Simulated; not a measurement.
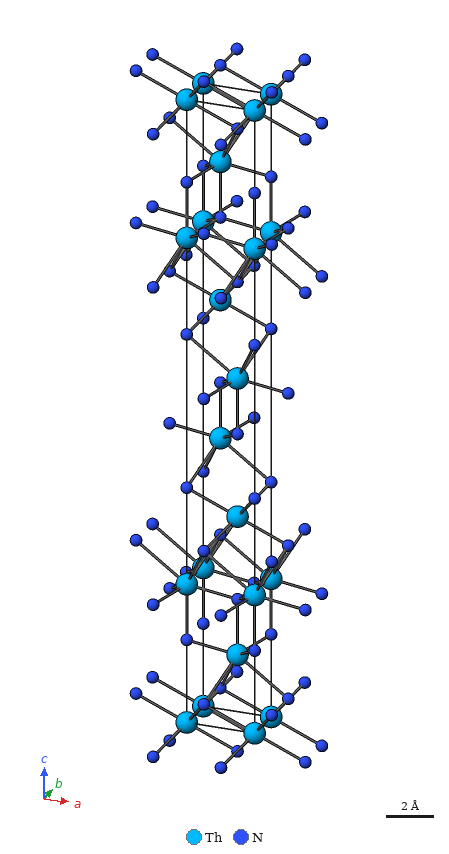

This ball-and-stick model is shown slightly off an axis. The conventional unit cell is drawn as a box. A few atoms beyond the faces are included.

Th₃N₄, space group R-3m (No. 166), a = 3.879 Å, b = 3.879 Å, c = 27.481 Å, α = 90.00°, β = 90.00°, γ = 120.00°. The cell started as a structure type known for this compound. Earlier steps of the study may have refined or changed the cell and positions. It was the input of a calculation with the program.

This one geometry was computed with an electronic-structure code (DFT, plane waves, PAW) at four levels of theory: PBEsol, LDA, PBE with spin-orbit coupling and r2SCAN.

### Which level gives the highest pressure at this volume, and what does that say about its equilibrium volume?

Highest: PBE with spin-orbit coupling (-0.4 GPa) and r2SCAN (-0.6 GPa), which points to the largest equilibrium volume. Lowest, with the smallest volume: LDA (-7.7 GPa). Levels within 0.5 GPa of each other can't be told apart.

### How does the band gap change with the level of theory?

PBE with spin-orbit coupling: a gap of 1.40 eV on the k-mesh; LDA: a gap of 1.43 eV on the k-mesh; PBEsol: a gap of 1.43 eV on the k-mesh; r2SCAN: a gap of 1.85 eV on the k-mesh.

### Collect the results in a table.

| level | cutoff (eV) | k-mesh of the run's cell | gap (eV) | pressure (GPa) |
| --- | --- | --- | --- | --- |
| PBEsol | 420 | 8×8×8 | 1.43 | -4.9 |
| LDA | 420 | 8×8×8 | 1.43 | -7.7 |
| PBE with spin-orbit coupling | 420 | 8×8×8 | 1.40 | -0.4 |
| r2SCAN | 500 | 8×8×8 | 1.85 | -0.6 |

Gaps are taken on the k-mesh, the band path or extra points of each run.

Wall time of the runs with 7 atoms in the input: LDA single point, 5.5 s; PBEsol single point, 5.6 s; r2SCAN single point, 15 s; PBE single point with spin-orbit coupling, 59 s. They ran on 4 threads of Arm Neoverse V2. Launch command: `dft run input.yaml --threads 4 --pin off --max-ram 6144MiB --backend cpu --events-out ev --progress --plain --runs-dir out`. This isn't a like-for-like benchmark. The hosts were shared, and the program was a development build.
